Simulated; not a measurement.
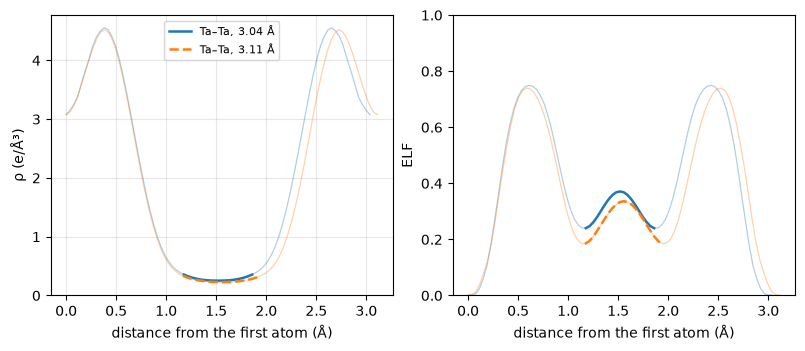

The picture shows: Ta. Valence charge density (pseudo) and ELF along straight lines between neighbouring atoms. Thin, pale parts lie inside the atomic spheres.

Space group Fddd (the run itself found C2/c); set up as Ta, beta-Sn type; a generated structure, not necessarily the stable one; changed on purpose from its base cell (volume × 1.12); computed pressure about −16 GPa in this cell.

All numbers below come from an electronic-structure code, DFT, BLYP, plane waves (420 eV) with PAW, scalar-relativistic.

Core electrons are frozen (PAW), and the valence fields are smoothed inside the atomic spheres.

Input file:

```
crystal:
  lattice:
    - [-3.7012273564, 3.701891626, 1.5179057153]
    - [3.701891626, -3.7012273564, 1.5179057153]
    - [1.9209067619, 1.9209067619, -1.5166891043]
  atoms:
    - { symbol: Ta, position: [0.9999515128, 4.84872e-05, 1.0] }
    - { symbol: Ta, position: [0.7500484872, 0.2499515128, 0.5] }
hamiltonian:
  xc: blyp
  pseudopotentials:
    kind: paw
    paw:
      Ta: "pseudopotentials/Ta.paw"
basis:
  ecutwfc: 420
  fft_grid_basis: typed
kpoints:
  mp_grid: { grid: [14, 14, 13], shift: [0, 0, 0] }
magnetization:
  spin_polarized: false
scf:
  occupations: { method: fermi_dirac, width: 0.1 }
  lower_state_search: "off"
output:
  stress: true
  write_density: true
  write_potential: true
  elf: true
  volumetric_format: npy
```

Below, planes, directions and counts refer to the conventional cell (a = 3.04 Å, b = 5.43 Å, c = 10.47 Å, α = 90.00°, β = 90.00°, γ = 90.04°).

Question: Compare the contacts.

Answer: Ta–Ta (3.04 Å): ρ at the midpoint is about 0.25 e/Å³; the ELF is about 0.35 at the midpoint.
Ta–Ta (3.11 Å): ρ is about 0.23 e/Å³ halfway; the ELF is about 0.35 at the midpoint.

Run time: the BLYP equation of state behind this (2 atoms in its input) took 18 s (wall time) on 2 threads (processor not recorded). The program was a development build.
